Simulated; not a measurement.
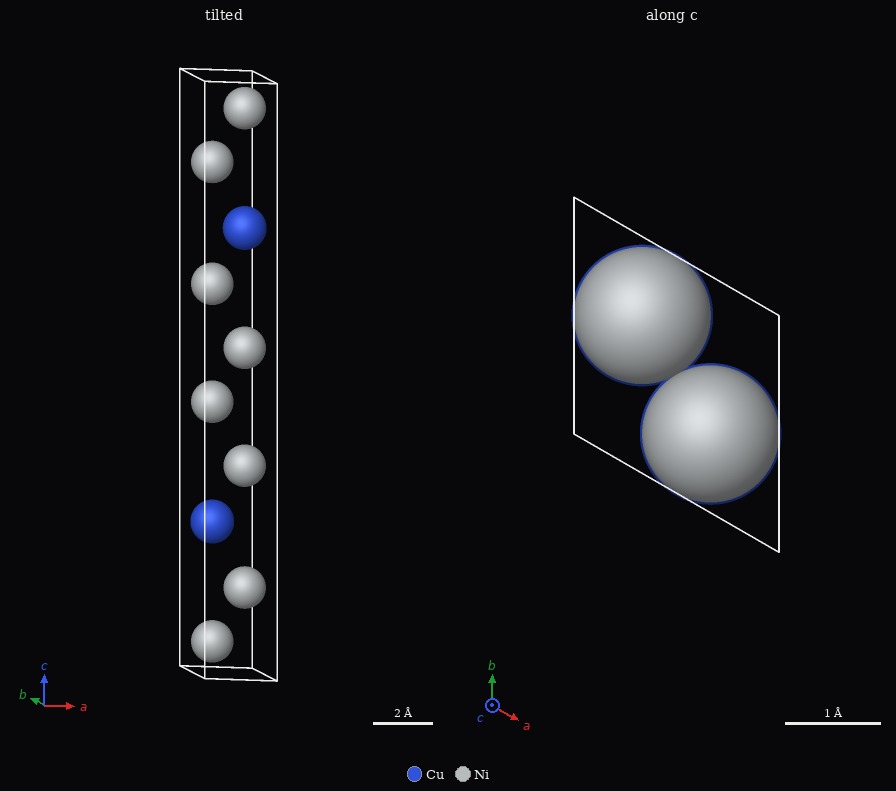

The structure above is drawn in spheres-only style and viewed slightly off an axis and along the c axis. Atoms at the boundary of the conventional unit cell (the box) are drawn once for each face, edge or corner they touch. Cell: a = 2.49 Å, b = 2.49 Å, c = 20.63 Å, α = 90.00°, β = 90.00°, γ = 120.00°.

The structure comes from a structure type filled with these elements by a generator (whether the compound takes this form wasn't checked). Earlier steps of the study, as a rule a relaxation of our own, may have changed the cell and positions, so they can lie some per cent off the listed ones. It was the input of a calculation with the program.

> In words:

Its composition is CuNi4. The lattice is primitive hexagonal and the space group P6_3/mmc (No. 194). Cell content 2 Cu, 8 Ni; Z = 2. Each Cu has six Cu and six Ni in an anticuboctahedral arrangement (about 2.5 Å to Cu, 2.5 Å to Ni). Ni takes two kinds of site: 4f with nine Ni and three Cu in an anticuboctahedral arrangement (about 2.5 Å to Ni, 2.5 Å to Cu); 4f with twelve Ni in an anticuboctahedral arrangement at about 2.5 Å.

Run with DFT PBE, scalar-relativistic, plane waves, PAW and these settings: plane waves up to 420 eV, Brillouin-zone sampling on an 18×18×2 mesh, Gaussian smearing of 0.1 eV, collinear spins.

> Which atoms carry magnetic moments in this run, and how do they order?

The state reached is ferromagnetic. Sizes: Ni 0.5 to 0.7 μB; net moment 4.4 μB in the run's cell of 10 atoms.

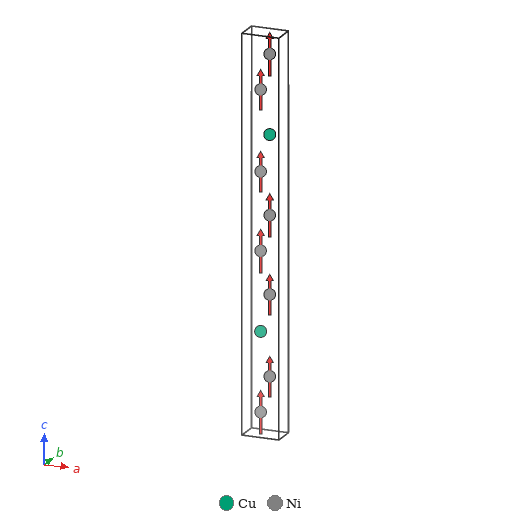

Site moments above 0.25 μB as arrows, small induced ones on non-metal atoms left out (red along the largest or up, blue against, purple across). The run's cell of 10 atoms is drawn.

> Predict the gap.

No gap: in this calculation bands cross the Fermi level.

> How charged are the atoms, by the Bader scheme?

Cu +0.03 e; Ni -0.01 e.

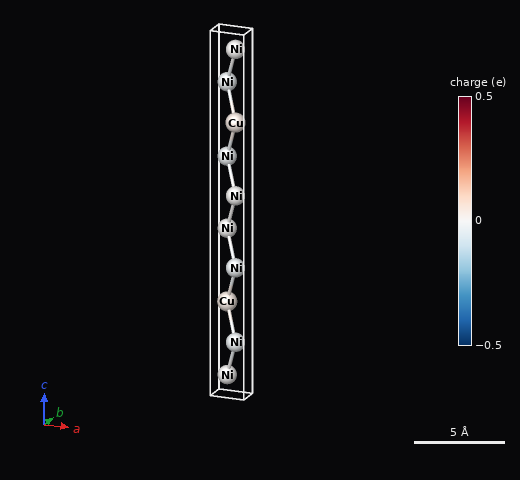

The atoms coloured by those charges. The run's cell of 10 atoms is drawn.

> Is the structure relaxed at this level of theory?

Yes. All forces vanish to within 0.01 eV/Å. The pressure is 0.0 GPa, close to zero.

Time and hardware: the run behind this (10 atoms in its input, 2 SCF iterations) took 2.2 min (wall time) on 4 threads of Arm Neoverse V1, with a peak memory of 1.7 GiB. Launch command: `dft run input.yaml --threads 4 --pin off --max-ram 8192MiB --backend cpu --events-out ev --progress --plain --runs-dir out`. The host was shared, and the program was a development build.
